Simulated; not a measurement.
Input

```
crystal:
  lattice:
    - [3.1205481, 0.0, 0.0]
    - [-1.5602741, 2.7024739, 0.0]
    - [0.0, 0.0, 20.2232733]
  atoms:
    - { symbol: Al, position: [0.3333333, 0.6666667, 0.827538] }
    - { symbol: Al, position: [0.0, 0.0, 0.701994] }
    - { symbol: Al, position: [0.6666667, 0.3333333, 0.328543] }
    - { symbol: Al, position: [0.6666667, 0.3333333, 0.577495] }
    - { symbol: Al, position: [0.0, 0.0, 0.453001] }
    - { symbol: Al, position: [0.3333333, 0.6666667, 0.077497] }
    - { symbol: Al, position: [0.0, 0.0, 0.203045] }
    - { symbol: Al, position: [0.6666667, 0.3333333, 0.953033] }
    - { symbol: "N", position: [0.6666667, 0.3333333, 0.047229] }
    - { symbol: "N", position: [0.6666667, 0.3333333, 0.671697] }
    - { symbol: "N", position: [0.3333333, 0.6666667, 0.922257] }
    - { symbol: "N", position: [0.0, 0.0, 0.297769] }
    - { symbol: "N", position: [0.0, 0.0, 0.796732] }
    - { symbol: "N", position: [0.0, 0.0, 0.547198] }
    - { symbol: "N", position: [0.3333333, 0.6666667, 0.172244] }
    - { symbol: "N", position: [0.6666667, 0.3333333, 0.422729] }
basis:
  ecutwfc: 420
kpoints:
  mp_grid: { grid: [12, 12, 2] }
hamiltonian:
  xc: pbe
scf:
  occupations: { method: gaussian, width: 0.02 }
output:
  forces: true
  stress: true
  eigenvalues: true
  write_density: true
  write_potential: true
  elf: true
  volumetric_format: npy
relax:
  adjacent_minimum: "off"
  f_tol: 0.01
  max_steps: 80
  cell: { stress_tol: 0.05 }
```

Launched as:

```sh
dft run input.yaml --threads 4 --pin off --max-ram 8192MiB --backend cpu --events-out ev --progress --plain --runs-dir out
```

Below, planes, directions and counts refer to the conventional cell (a = 3.12 Å, b = 3.12 Å, c = 20.22 Å, α = 90.00°, β = 90.00°, γ = 120.00°).

The fields are those of the relaxed geometry.

Space group P3m1; a structure generated by program, which may or may not match a known phase.

Theory: DFT PBE, scalar-relativistic, plane waves, PAW.

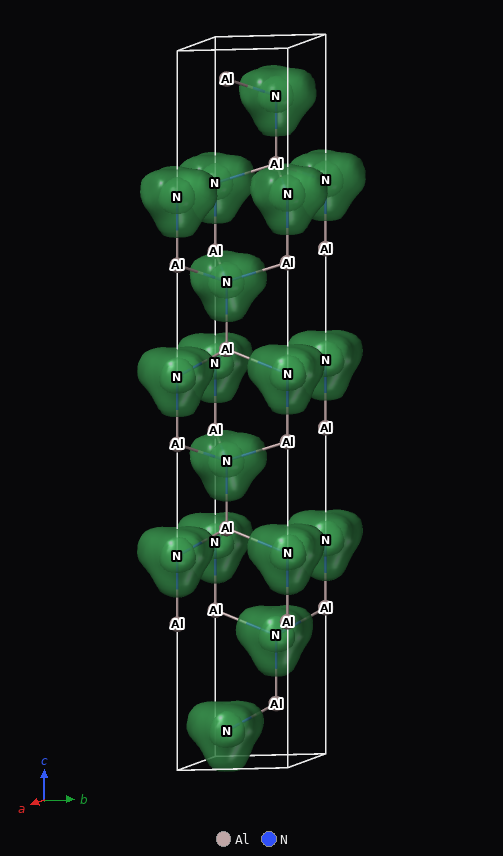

AlN. Isosurface of the electron localisation function at 0.75 (green), seen slightly off an axis. Only the valence region is drawn (cores and ρ < 0.01 e/Å³ removed). Sticks mark near contacts.

Core electrons are frozen (PAW), and the valence fields are smoothed inside the atomic spheres.

### Describe the localisation domains.

The surface consists of eight regions on N in which the atom's valence shell and bonds are merged, counted in one cell of 16 atoms. Regions shared between cells count once.

Values along some short contacts:
Al–N (1.90 Å): the ELF peaks at about 0.90 between the atoms (a shared but strongly polarised pair).

Timing: a run of the PBE cell relaxation behind this (16 atoms in its input) needed 17 s (wall time) on 4 threads of Arm Neoverse V1, with a peak memory of 0.62 GiB. The host was shared, so the time is rough. The program was a development build.
